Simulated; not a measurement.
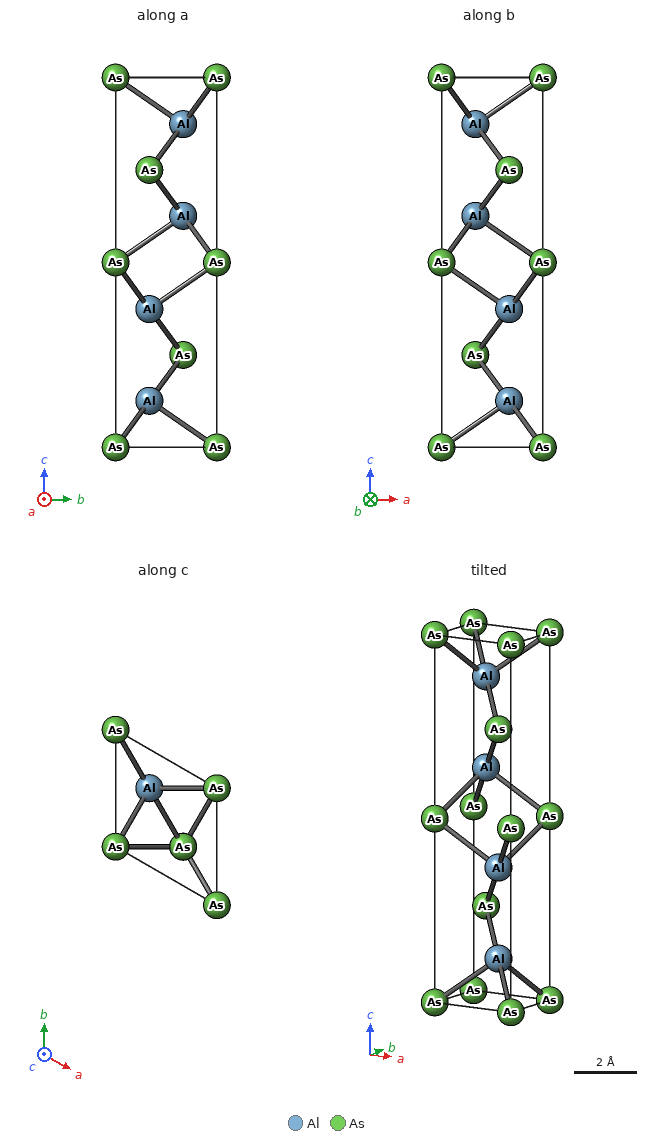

Structure drawing (ball-and-stick), viewed along the a axis, along the b axis, along the c axis and slightly off an axis. The conventional unit cell is drawn as a box.

Lattice parameters: a = 3.788 Å, b = 3.788 Å, c = 11.975 Å, α = 90.00°, β = 90.00°, γ = 120.00°.

Set out the cell and atoms as a table of Wyckoff sites, with free fractional coordinates to two decimals.

Space group P6_3/mmc (No. 194).
```tsv
atom	site	x	y	z
Al	4f	0.3333	0.6667	0.87
As	2c	0.6667	0.3333	0.75
As	2a	0.00	0.00	0.00
```

The initial geometry was a structure type filled with these elements by a generator (whether the compound takes this form wasn't checked). Atoms and cell were optimised with the program, DFT PBE, scalar-relativistic, plane waves, PAW.

Timing: the PBE cell relaxation behind this (8 atoms in its input) took 91 s on one thread of Arm Neoverse V1, with a peak memory of 0.56 GiB. The host was shared, and the program was a development build.
